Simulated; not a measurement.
**TiAl$_{3}$: density-of-states calculation**

TiAl$_{3}$ (disordered cell, 16 atoms in the cell), computed with DFT r2SCAN, scalar-relativistic, plane waves, PAW, no spin polarisation.

It belongs to a series of runs on one base structure; here: atoms packed at random at 1.16 times the crystal's volume, relaxed. Figures and captions count atoms from 1; the log counts them from 0 in places.

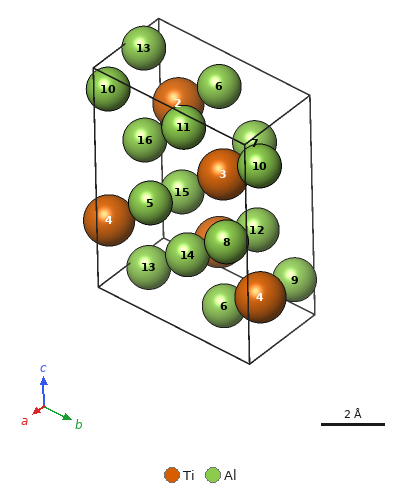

Figure 1. The input geometry (spheres-only view of the cell of the calculation, seen slightly off an axis; atoms are numbered from 1 in the order of the input). An atom can appear more than once, as a periodic image.

Summary

- outcome: converged
- electrons treated: 84
- free energy: −16508.1565 eV
- Fermi energy: 10.008 eV
- gap on the k-point mesh: none (metallic)
- pressure: −0.08 GPa
- largest force (length of the vector): 0.173 eV/Å
- hardware: 2 threads of Intel Xeon @ 2.70GHz, 189 GiB of memory available, shared host
- wall time: 97 s (CPU time 3.2 min)
- peak memory: 1.3 GiB

Input file
```yaml
crystal:
  lattice:
    - [6.818568, -0.031633, 0.2412]
    - [0.065543, 5.338244, -1.216483]
    - [0.262479, -1.282588, 7.2009]
  atoms:
    - { symbol: Ti, position: [0.0938287524, 0.4138167889, 0.1466704442] }
    - { symbol: Ti, position: [0.2193709687, 0.2172258783, 0.738854939] }
    - { symbol: Ti, position: [0.598322089, 0.6746272382, 0.6604645807] }
    - { symbol: Ti, position: [0.7146536444, 0.9559312836, 0.2249074556] }
    - { symbol: Al, position: [0.951418983, 0.3396261668, 0.4925970089] }
    - { symbol: Al, position: [0.4437474028, 0.5921318587, 0.9977287081] }
    - { symbol: Al, position: [0.2041039381, 0.7135199361, 0.730196351] }
    - { symbol: Al, position: [0.9537383286, 0.8437754209, 0.4921793488] }
    - { symbol: Al, position: [0.1087979109, 0.9175973854, 0.1553545699] }
    - { symbol: Al, position: [0.8693036564, 0.0384382349, 0.8875659396] }
    - { symbol: Al, position: [0.8707151413, 0.5377568167, 0.8885206184] }
    - { symbol: Al, position: [0.359253831, 0.7872094884, 0.3932657555] }
    - { symbol: Al, position: [0.4422165382, 0.0929648812, 0.9970161835] }
    - { symbol: Al, position: [0.687866441, 0.4631016211, 0.239995177] }
    - { symbol: Al, position: [0.361783233, 0.291445586, 0.3929067648] }
    - { symbol: Al, position: [0.6253678815, 0.167514579, 0.6453798185] }
basis:
  ecutwfc: 500
kpoints:
  mp_grid: { grid: [5, 5, 5] }
hamiltonian:
  xc: r2scan
scf:
  occupations: { method: gaussian, width: 0.1 }
  n_extra_bands: 8
output:
  forces: true
  stress: true
  eigenvalues: true
  populations: true
  dos:
    method: { smearing: { sigma: 0.1, scheme: gaussian } }
    projected: true
    de: 0.02
  write_density: true
  write_potential: true
  elf: true
  volumetric_format: npy
```

Run as:
```bash
dft run input.yaml --threads 2 --pin off --max-ram 5120MiB --backend cpu --events-out ev --progress --plain --runs-dir out
```

What the program printed
```
scf.n_extra_bands = 8 over 42 filled bands (N_el = 84.0): the run solves 50 bands
Engine: dft, x86_64-unknown-linux-gnu
Pseudopotentials: kind: paw
Pseudopotential: Ti, paw, valence charge 12, recommended cutoff 500 eV (meta_gga), Ti.paw
Pseudopotential: Al, paw, valence charge 3, recommended cutoff 500 eV (meta_gga), Al.paw
Functional definition: r2SCAN
  parameter k0 = 0.174
  parameter k1 = 0.065
  parameter a1 = 4.9479
  exchange = r2scan_x(k0 = k0, k1 = k1, a1 = a1)
  correlation = r2scan_c
Crystal: 16 atoms, lattice volume = 251.135 Å³
Basis set: ecut = 500 eV, 6371 PW (Γ), exchange–correlation on 200×160×216 points (64 copies of the dense FFT grid, shifted against one another)
Bands: 50, of which v1, the nominal top of the filled ones, is band 42 counted from 1 (41 counted from 0)
Symmetry: 1 space group operations
Space group: P1 (ITA 1), of the structure as read, at distance tolerance 6.3e-5 Å
k-points: 63 of 125 (time reversal used)
Non-local potential: Ti, projectors of the file, l = 0: 3, l = 1: 2, l = 2: 3, l = 3: 1
Non-local potential: Al, projectors of the file, l = 0: 2, l = 1: 2, l = 2: 1
PAW form: soft (Blöchl's): semilocal exchange-correlation on the pseudo side does not see the compensation charge
PAW frozen core: Ti, regenerated for the run's functional (the file was generated under x = pbe(κ = 0.804, μ = 0.2195149727645171), c = pbe(β = 0.06672455060314922))
PAW frozen core: Al, regenerated for the run's functional (the file was generated under x = pbe(κ = 0.804, μ = 0.2195149727645171), c = pbe(β = 0.06672455060314922))
PAW one-centre angular grid: Ti, 590 points (default); XC on 160 Gauss nodes
PAW one-centre angular grid: Al, 302 points (default); XC on 160 Gauss nodes
Initial density: superposition of atomic densities (neutral atoms: chi_scale 0, normalization atom), corrected by the library's trained network
Initial wavefunctions: pseudopotential atomic-orbital guess
Functional: x = r2scan, c = r2scan; τ floored in thin density (d = 2e-4 eV/Å³)
SCF iter   1: F=—  HF=-16507.973389 eV  |F-HF|=—  |Δ(HF+E_count)|=         —  Δρ=1.05e-2  dr2=3.22e-1  dr2_τ=1.10e-1  ethr=1.77e-3  ⟨swp⟩=7.9  Hψ=14945  notcnv=0
preconditioner: auto → Kerker (q_TF=auto, 2.273 Å⁻¹)  [metal: Δε(μ)=0.041 eV  Ē_g=4.959 eV  σ=0.100 eV  W_gap=0.22  n_scr=52 (ndim 8)  ℏωp=16.9 eV  f_vac=0.000  D(μ)=4.58/eV (n_scr^D=22)]
SCF iter   2: F=—  HF=-16508.162235 eV  |F-HF|=—  |Δ(HF+E_count)|=   1.89e-1  Δρ=4.86e-3  dr2=8.23e-2  dr2_τ=8.23e-3  ethr=3.83e-4  ⟨swp⟩=3.0  Hψ=6759  notcnv=0  defer=118
SCF iter   3: F=—  HF=-16508.158022 eV  |F-HF|=—  |Δ(HF+E_count)|=   4.21e-3  Δρ=2.84e-3  dr2=2.39e-2  dr2_τ=5.30e-4  ethr=9.80e-5  ⟨swp⟩=2.0  Hψ=4109  notcnv=0  defer=118
SCF iter   4: F=—  HF=-16508.160703 eV  |F-HF|=—  |Δ(HF+E_count)|=   2.68e-3  Δρ=3.27e-3  dr2=5.94e-2  dr2_τ=1.81e-3  ethr=2.84e-5  ⟨swp⟩=2.0  Hψ=4417  notcnv=0  defer=118  recentre
SCF iter   5: F=—  HF=-16508.156659 eV  |F-HF|=—  |Δ(HF+E_count)|=   4.04e-3  Δρ=6.16e-4  dr2=1.21e-3  dr2_τ=2.65e-5  ethr=2.84e-5  ⟨swp⟩=2.0  Hψ=4089  notcnv=0  defer=118
SCF iter   6: F=—  HF=-16508.156518 eV  |F-HF|=—  |Δ(HF+E_count)|=   1.41e-4  Δρ=1.13e-4  dr2=4.60e-5  dr2_τ=1.50e-6  ethr=1.45e-6  ⟨swp⟩=2.6  Hψ=4653  notcnv=0  defer=118
SCF iter   7: F=—  HF=-16508.156469 eV  |F-HF|=—  |Δ(HF+E_count)|=   4.87e-5  Δρ=5.26e-5  dr2=1.45e-5  dr2_τ=4.77e-7  ethr=5.48e-8  ⟨swp⟩=2.7  Hψ=4808  notcnv=0  defer=118
SCF iter   8: F=—  HF=-16508.156468 eV  |F-HF|=—  |Δ(HF+E_count)|=   7.41e-7  Δρ=2.56e-5  dr2=3.06e-6  dr2_τ=1.14e-7  ethr=1.72e-8  ⟨swp⟩=2.0  Hψ=3657  notcnv=0  defer=118
SCF iter   9: F=—  HF=-16508.156468 eV  |F-HF|=—  |Δ(HF+E_count)|=   1.04e-7  Δρ=7.49e-6  dr2=2.59e-7  dr2_τ=2.55e-9  ethr=3.64e-9  ⟨swp⟩=1.7  Hψ=3123  notcnv=0  defer=118
SCF iter  10: F=-16508.156468 eV  HF=-16508.156468 eV  |F-HF|=3.35e-9  |Δ(HF+E_count)|=   4.19e-9  Δρ=1.22e-6  dr2=6.55e-9  dr2_τ=1.05e-10  ethr=1.19e-10  ⟨swp⟩=17.2  Hψ=20006  notcnv=0
SCF 1 converged in 10 iterations: F = -16508.156468 eV  dr2 = 6.55e-9
  greatest PAW one-centre occupation: 1.001 electrons in one spin orbital (limit 2), on the Ti atom at site 0 (counted from 0), in its partial waves of l = 1
```

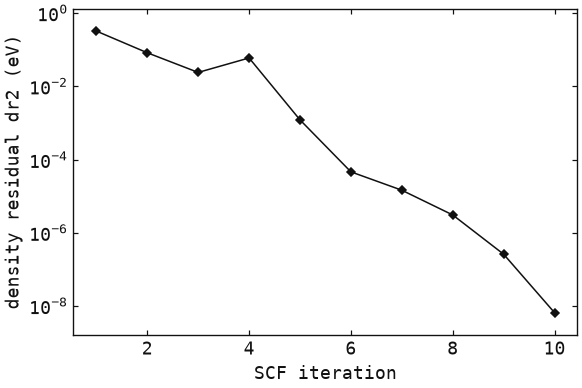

Figure 2. Convergence of the self-consistent field: density residual dr2 against the SCF iteration. The residual comes down, with one marked jump up, by a factor of about 2.5, at step 4.

```
SCF converged after 10 iterations
Free energy (F): -16508.156468 eV
Harris-Foulkes:  -16508.156468 eV  (|F-HF|=3.35e-9)
Internal energy: -16508.133721 eV  (E = F + TS)
E sigma→0 (E₀):  -16508.145094 eV
Entropy (-TS):   -0.022747 eV (-1.422 meV/atom)
Fermi energy:    10.007557 eV
--- Per-component energies (eV) ---
  E_band       = -662.308531
  E_kinetic    = 1380.957115
  E_local      = -4829.070402  (includes V_loc(G=0)·N_el)
  E_nonlocal   = 150.079032
  E_hartree    = 2132.318544
  E_xc         = -818.803914
  E_vxc        = -913.254124  (∫ρ·V_xc dr)
  E_paw        = -9908.442920  (= ΣΔE_a)
  E_vpaw       = -766.692709  (= ΣTr[D̂ρ^β])
  E_aug_tail   = 0.000362  (compensation charges beyond the density's cutoff)
  E_vtau       = 51.038941  (kinetic-family band-sum trace: ∫τ·v_τ [+ j·A + Jᵃ·Aᵃ] dr)
  E_ewald      = -4613.436412
  E_core_change = -1.735125  (= ΣΔE_core)
  E_smearing   = -0.022747  (= −TS)
  E_closure    = 0.000000  (closes the sum)
  Σ components = -16508.156468   (vs F -16508.156468, Δ=0.00e0)
--- Forces (eV/Å), atoms counted from 1 ---
  atom   1  Ti    -0.01419172     0.01107150    -0.03795717
  atom   2  Ti     0.00359907    -0.01718521     0.03073173
  atom   3  Ti     0.02347438    -0.06713860    -0.13818530
  atom   4  Ti    -0.01976587     0.07835873     0.14107553
  atom   5  Al     0.04930178    -0.03827801    -0.07131303
  atom   6  Al    -0.00259010     0.01144042    -0.07671171
  atom   7  Al     0.14565901    -0.03824733    -0.01051183
  atom   8  Al    -0.02785818    -0.00854913    -0.10087781
  atom   9  Al    -0.13821703     0.03035816     0.01007140
  atom  10  Al     0.00360131    -0.00371288     0.08596460
  atom  11  Al     0.04201556     0.01203278     0.04398373
  atom  12  Al     0.03322743     0.00513871     0.09791184
  atom  13  Al    -0.03541013    -0.01236730    -0.04714639
  atom  14  Al     0.16208453     0.03920839    -0.00452005
  atom  15  Al    -0.05563272     0.03358660     0.07248119
  atom  16  Al    -0.16931489    -0.03576344     0.00497761
  max |Σ_I F_I| component: 4.66e-5 eV/Å
--- Stress (GPa, compression-positive) ---
        1.839617      -0.051365       0.080996
       -0.051365      -1.771685       1.463170
        0.080996       1.463170      -0.319963
  P = ⅓ Tr σ = -0.0840 GPa (-0.840 kbar)
--- Band table (eV; the first three rows and the last of 63) ---
  k-point 0: bands = ["-49.1723", "-49.1712", "-49.0037", "-48.9727", "-24.4659", "-24.4513", "-24.4437", "-24.4368", "-24.3469", "-24.3458", "-24.3199", "-24.2997", "-24.2702", "-24.2475", "-24.1990", "-24.0523", "-1.1249", "1.6562", "1.9731", "2.3670", "2.8653", "3.8755", "4.6319", "4.6577", "4.7524", "4.8754", "5.5525", "6.0622", "6.8496", "6.9290", "6.9454", "7.1545", "7.3869", "7.4066", "7.5088", "8.5340", "8.8372", "8.9667", "9.0513", "9.1858", "9.4415", "9.8888", "10.3165", "10.3318", "10.7398", "10.8530", "11.0083", "11.0466", "11.3601", "11.4299"]
  k-point 1: bands = ["-49.1722", "-49.1713", "-49.0037", "-48.9727", "-24.4645", "-24.4526", "-24.4436", "-24.4369", "-24.3471", "-24.3456", "-24.3197", "-24.2998", "-24.2700", "-24.2475", "-24.1988", "-24.0526", "-0.9846", "0.9719", "2.2242", "2.2604", "3.4875", "3.7902", "4.0989", "4.3205", "5.2079", "5.2833", "5.6961", "6.2939", "6.5741", "6.7452", "7.1553", "7.3983", "7.4733", "7.6728", "7.8419", "8.1944", "8.2722", "9.0216", "9.1155", "9.1427", "9.5068", "9.7036", "9.9453", "10.1047", "10.5429", "10.8079", "10.9818", "11.2943", "11.3330", "11.4803"]
  k-point 2: bands = ["-49.1720", "-49.1715", "-49.0037", "-48.9727", "-24.4608", "-24.4562", "-24.4437", "-24.4371", "-24.3473", "-24.3455", "-24.3193", "-24.3000", "-24.2698", "-24.2475", "-24.1985", "-24.0532", "-0.5693", "0.1015", "2.3545", "2.6725", "3.0300", "3.3809", "4.1215", "4.8711", "5.3074", "5.8478", "6.2918", "6.3268", "6.6269", "6.8742", "7.0457", "7.2799", "7.4697", "7.7677", "7.9806", "8.1591", "8.1944", "8.4227", "8.7368", "9.1209", "9.2454", "9.5992", "9.6659", "10.0791", "10.6206", "10.7932", "11.0608", "11.3163", "11.4813", "11.5590"]
  k-point 62: bands = ["-49.1720", "-49.1715", "-49.0037", "-48.9727", "-24.4639", "-24.4529", "-24.4439", "-24.4376", "-24.3473", "-24.3458", "-24.3198", "-24.2997", "-24.2699", "-24.2476", "-24.1986", "-24.0529", "-0.0007", "0.3658", "1.3142", "2.0636", "2.8808", "3.5661", "4.4703", "4.8217", "5.2711", "5.5623", "5.9512", "6.0865", "6.7164", "6.9436", "7.2330", "7.3804", "7.6135", "7.8991", "8.1909", "8.2644", "8.3444", "8.7069", "8.9124", "9.1421", "9.4463", "9.6481", "10.1037", "10.5281", "10.5978", "10.8994", "10.9490", "11.2150", "11.3864", "11.6349"]
--- Löwdin populations: 16 sites ---
  site symbol       q [e]
     0     Ti     11.4928
     1     Ti     11.4928
     2     Ti     11.4877
     3     Ti     11.4879
     4     Al      3.1169
     5     Al      3.1182
     6     Al      3.0408
     7     Al      3.1136
     8     Al      3.0406
     9     Al      3.1180
    10     Al      3.1206
    11     Al      3.1137
    12     Al      3.1206
    13     Al      3.1224
    14     Al      3.1171
    15     Al      3.1225
  spilling = 0.009211 (of n_electrons = 84.000000)
```

File populations.tsv
```
# site	symbol	l	j	q
# orbitals = lowdin
# n_electrons = 84.000000
# spilling = 0.009211
0	Ti	0_3S	-	1.853564
0	Ti	0_4S	-	0.496697
0	Ti	1_3P	-	5.984409
0	Ti	2_3D	-	3.158172
1	Ti	0_3S	-	1.853572
1	Ti	0_4S	-	0.496659
1	Ti	1_3P	-	5.984409
1	Ti	2_3D	-	3.158159
2	Ti	0_3S	-	1.851347
2	Ti	0_4S	-	0.466690
2	Ti	1_3P	-	5.983631
2	Ti	2_3D	-	3.186072
3	Ti	0_3S	-	1.851321
3	Ti	0_4S	-	0.466739
3	Ti	1_3P	-	5.983624
3	Ti	2_3D	-	3.186235
4	Al	0_3S	-	0.803291
4	Al	1_3P	-	2.313572
5	Al	0_3S	-	0.835159
5	Al	1_3P	-	2.283044
6	Al	0_3S	-	0.890197
6	Al	1_3P	-	2.150566
7	Al	0_3S	-	0.801418
7	Al	1_3P	-	2.312171
8	Al	0_3S	-	0.890300
8	Al	1_3P	-	2.150328
9	Al	0_3S	-	0.834885
9	Al	1_3P	-	2.283093
10	Al	0_3S	-	0.833667
10	Al	1_3P	-	2.286945
11	Al	0_3S	-	0.801696
11	Al	1_3P	-	2.312022
12	Al	0_3S	-	0.833696
12	Al	1_3P	-	2.286941
13	Al	0_3S	-	0.883781
13	Al	1_3P	-	2.238609
14	Al	0_3S	-	0.803382
14	Al	1_3P	-	2.313707
15	Al	0_3S	-	0.883615
15	Al	1_3P	-	2.238914
```

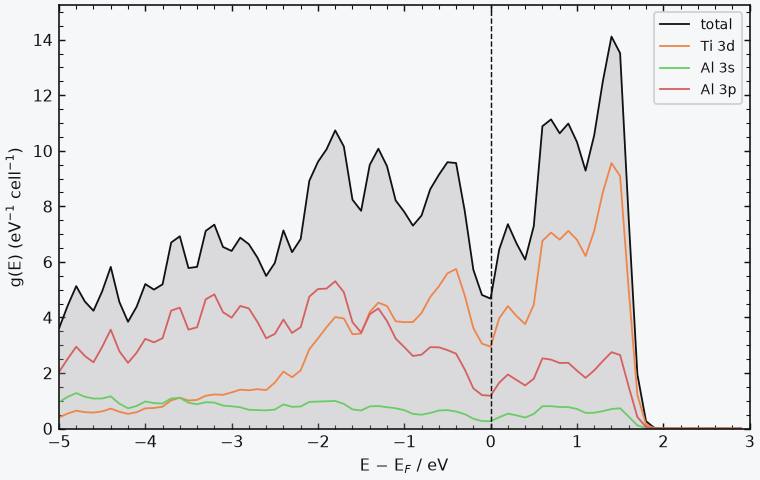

Figure 3. Density of states (projected on Löwdin-orthogonalised atomic shells), with energies from the Fermi level. There are states at the Fermi level: a metal at this level of theory.

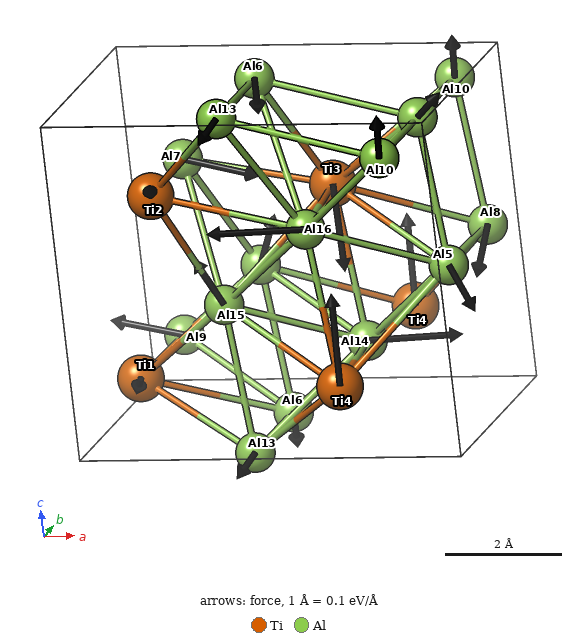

Figure 4. Forces on the atoms as black arrows (ball-and-stick view of the cell of the calculation, seen slightly off an axis; atoms are numbered from 1 in the order of the input). The largest act on Al16 (0.17 eV/Å); Al14 (0.17 eV/Å); Ti4 (0.16 eV/Å); Ti3 (0.16 eV/Å), among others. The geometry is not a stationary point of this energy.

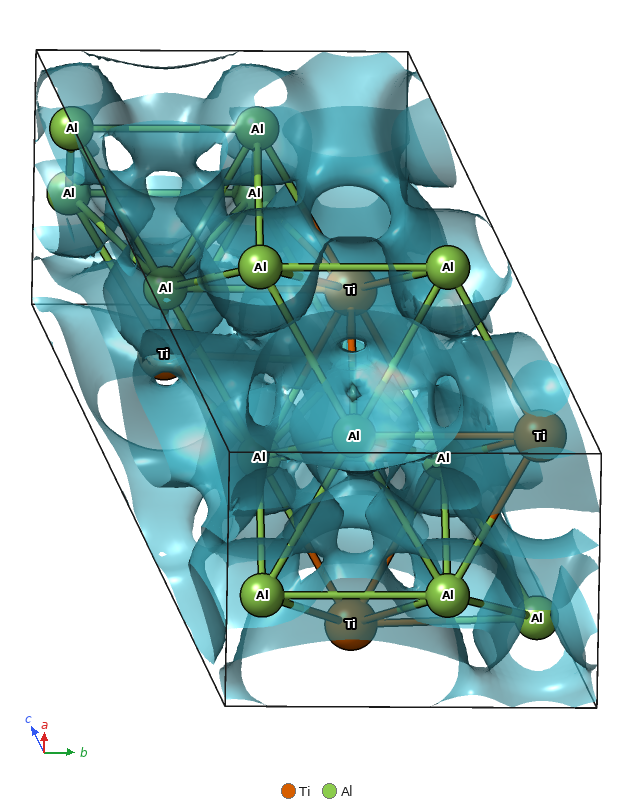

Figure 5. Isosurface of the electron localisation function at 0.55 (cyan), seen at an oblique angle. Only the valence region is drawn (cores and ρ < 0.01 e/Å³ removed). Sticks mark near contacts. The outline is the calculation cell. Along the contacts the grid gives the following. Al–Al (2.68 Å): the ELF peaks at about 0.65 between the atoms. The plotted fields are those of the smooth pseudo-waves, so they aren't physical inside the PAW spheres.

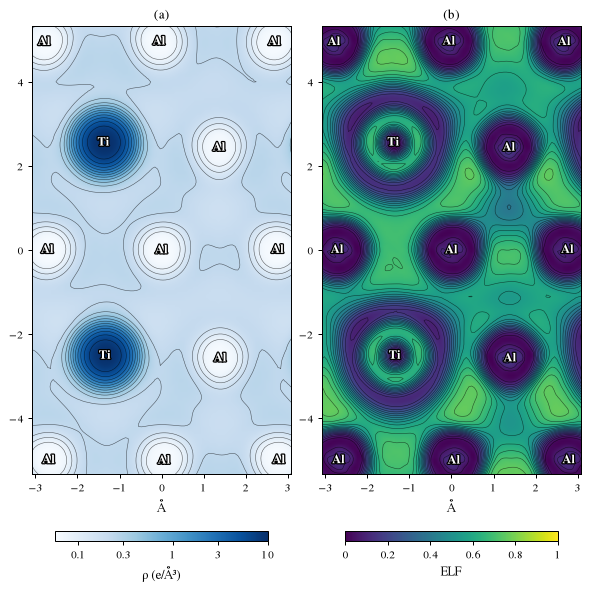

Figure 6. (a) valence electron density; (b) ELF on the (101̄) plane of the calculation cell. Al–Al (2.74 Å): ρ is about 0.24 e/Å³ halfway; the ELF peaks at about 0.70 between the atoms. Al–Al (2.80 Å): ρ is about 0.21 e/Å³ halfway; the ELF peaks at about 0.60 between the atoms. Away from the nuclei the density in this plane falls to 0.17 e/Å³ at its lowest. The strong features right at Ti lie inside the PAW spheres (semicore, d or f shells) and say nothing about bonding.
